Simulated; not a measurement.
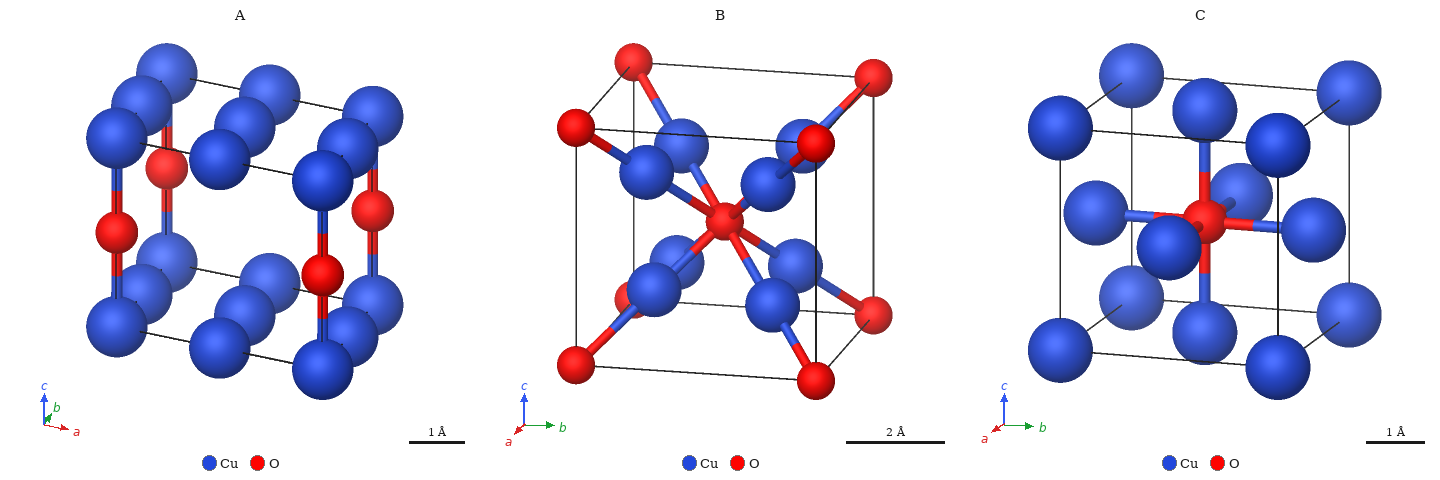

Three structures of Cu₄O, each relaxed to rest (conventional cells in solid outline, small ones repeated, each panel with its own scale). Method: DFT PBE, scalar-relativistic, plane waves, PAW, without spin polarisation.

**Name the structure in each panel.**

A: 5 atoms a cell on a primitive hexagonal lattice, P6/mmm; B: 10 atoms a cell on a body-centred cubic lattice, I-43m; C: 5 atoms a cell on a primitive cubic lattice, Pm-3m.

**Which of these is lowest in energy, and how far above it do the others lie?**

C, then B (+183 meV/atom) and A (+312 meV/atom), energies at zero smearing.

**Collect the results in a table.**

| panel | structure | E − E(lowest) (meV/atom) | volume (Å³/atom) | gap (eV) |
| --- | --- | --- | --- | --- |
| C | Pm-3m | 0 | 12.4 | metal |
| B | I-43m | 183 | 13.0 | metal |
| A | P6/mmm | 312 | 15.3 | metal |

Some of these may be structure types tried for this composition rather than known phases, and the most stable form need not be among them. Gaps are taken on the k-mesh, the band path or extra points of each run.

Cost: 3 timed runs behind this (PBE cell relaxation; inputs of 5 atoms) took 39 to 58 s of wall time each, on one thread of Intel Xeon 6975P-C (Granite Rapids). Launch command: `dft run input.yaml --threads 1 --pin off --max-ram 2560MiB --backend cpu --events-out ev --progress --plain --runs-dir out`. The hosts were shared, and the program was a development build.
